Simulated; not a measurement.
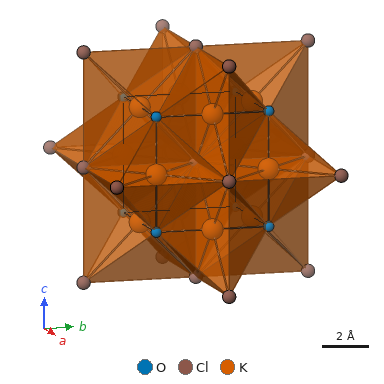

The structure above is drawn in polyhedral style and viewed slightly off an axis. The edges of the conventional unit cell are marked. Some neighbours outside the box are added. Cell: a = 5.12 Å, b = 5.12 Å, c = 5.12 Å, α = 90.00°, β = 90.00°, γ = 90.00°.

Shown is a generated cell, made by putting these elements into a known structure type (the compound may or may not exist in this form), as it stood before any relaxation. The program was used for an electronic-structure calculation on it.

Describe the crystal.

Answer. The solid is K$_{3}$ClO. The lattice is primitive cubic and the space group Pm-3m (No. 221). This arrangement goes by the name cubic antiperovskite. The cell comprises 1 formula unit: 3 K, 1 Cl, 1 O. Each O atom is coordinated by six K in an octahedral arrangement at about 2.6 Å. Each Cl has twelve K in a cuboctahedral arrangement at about 3.6 Å. K bonds to four Cl and two O in a distorted octahedral arrangement (about 3.6 Å to Cl, 2.6 Å to O). The bonds build a three-dimensional framework.

Method used: DFT, PAW plane waves, PBE. It ran with an energy cutoff of 420 eV, the zone sampled with 5×5×5 points, Gaussian smearing of 0.04 eV, no spin polarisation.

Predict the gap.

Answer. A semiconductor at this level, with a gap of 1.04 eV on the k-mesh.

List the Bader charges.

Answer. K +0.78 e; Cl -0.87 e; O -1.47 e.

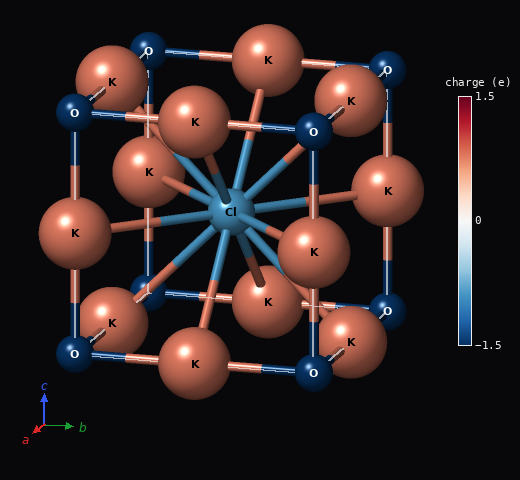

The atoms coloured by those charges. The run's cell of 5 atoms is drawn.

Do the forces and the stress vanish for this geometry?

Answer. No. All forces vanish to within 0.01 eV/Å. The pressure is 1.2 GPa, so the cell would expand.

Run time: the run behind this (5 atoms in its input) took 28 s on one thread (processor not recorded). The program was a development build.
